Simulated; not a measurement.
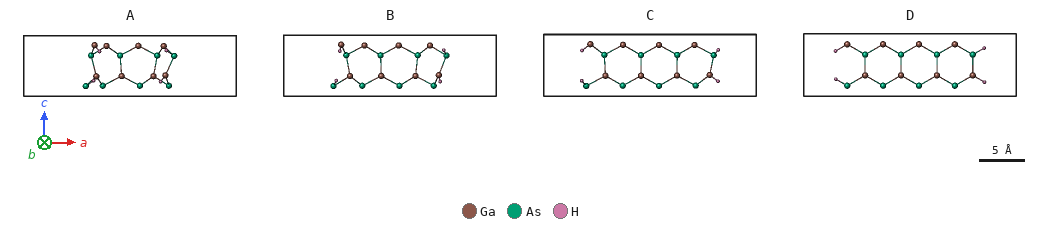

4 geometries from one relaxation of a wire of composition Ga2As2H, in shuffled order. A ball-and-stick model of the cell of the calculation, with the vacuum cut short, seen along the b axis.

Case: armchair ribbon, 8 formula units a period, edges capped with H.

These are results of an electronic-structure code, DFT PBE, scalar-relativistic, plane waves, PAW, not measurements. Settings: plane-wave cutoff 420 eV; k-point mesh 1 × 1 × 5; occupations gaussian; smearing width 0.05 eV; no spin polarisation; cell relaxed at fixed a, b, alpha, beta, gamma; force threshold 0.02 eV/Å; at most 45 steps.

Order the frames from highest to lowest energy.

D, C, B, A. They are steps 0, 11, 23, 44, at +1.608 eV per cell of the calculation, +0.604 eV per cell of the calculation, +0.155 eV per cell of the calculation relative to the last. The largest moves relative to the centre of the atoms, 5.88 Å, are those of H atoms. By element the largest moves are H 5.88 Å, Ga 3.43 Å, As 2.95 Å. Along the periodic axis the drawn cell goes c 7.004 → 6.815 Å (−2.7 %). Among the contacts that change: As–Ga 2.405 → 2.449 Å, As–Ga 2.405 → 2.428 Å, As–H 1.520 → 1.533 Å. Bond angles that change, for instance: Ga–As–H 114.4° → 94.4°, Ga–As–Ga 114.4° → 97.3°, Ga–As–H 114.4° → 97.5°. After 40 accepted moves (44 points after the start) the energy has fallen by 1.608 eV per cell of the calculation. The largest force component goes from 0.41 to 0.012 eV/Å. The line search rejected the trial steps at points 31, 36, 37 of the run, counted from 0. At 1 point the geometry stayed and the basis and grid were re-selected for the new cell (energy shift of 3.0 meV per cell of the calculation at most each time).
